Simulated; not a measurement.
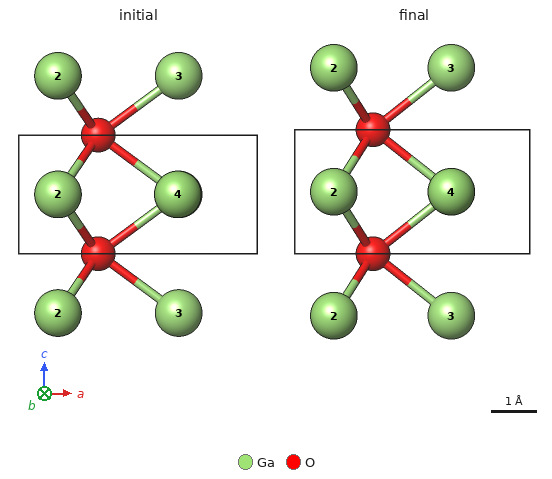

The structure of crystalline Ga$_{4}$O (a generated structure, set up in P-6m2) before (left) and after (right) a relaxation, at one scale.

The picture is a ball-and-stick view of the cell of the calculation, seen along the b axis.

These are results of an electronic-structure code, DFT PBE, scalar-relativistic, plane waves, PAW, not measurements. (plane-wave cutoff 420 eV; k-point mesh 6 × 6 × 14; occupations gaussian; smearing width 0.1 eV; no spin polarisation; cell and atoms relaxed; force threshold 0.01 eV/Å; at most 80 steps)

Q: What changed between the two?

A: The largest moves relative to the cell, 0.020 Å, are those of Ga atoms. O stays in place. Cell: a = b 6.212 → 6.117 Å (−1.5 %), c 2.674 → 2.794 Å (+4.5 %). Volume +1.3 %. Among the angles between lasting bonds that change: O–Ga–O 72.8° → 76.7°, Ga–O–Ga 72.8° → 76.7°, Ga–O–Ga 88.4° → 85.5°. The space group stays P-6m2 (No. 187). After 5 accepted moves (7 points after the start) the energy has fallen by 54.3 meV per cell of the calculation. The largest force component goes from 0.19 to 0.00086 eV/Å. The pressure goes from 0.63 to 0.01 GPa. At 2 points the geometry stayed and the basis and grid were re-selected for the new cell (energy shift of 2.4 meV per cell of the calculation at most each time). Cost: 4.5 min on 1 thread of Intel(R) Xeon(R) Processor @ 2.50GHz (Skylake/Cascade Lake), on a shared host, peak memory 0.45 GiB.

Limits of the set-up: without a dispersion correction the spacing of layers or molecules that only dispersion holds together is unreliable.
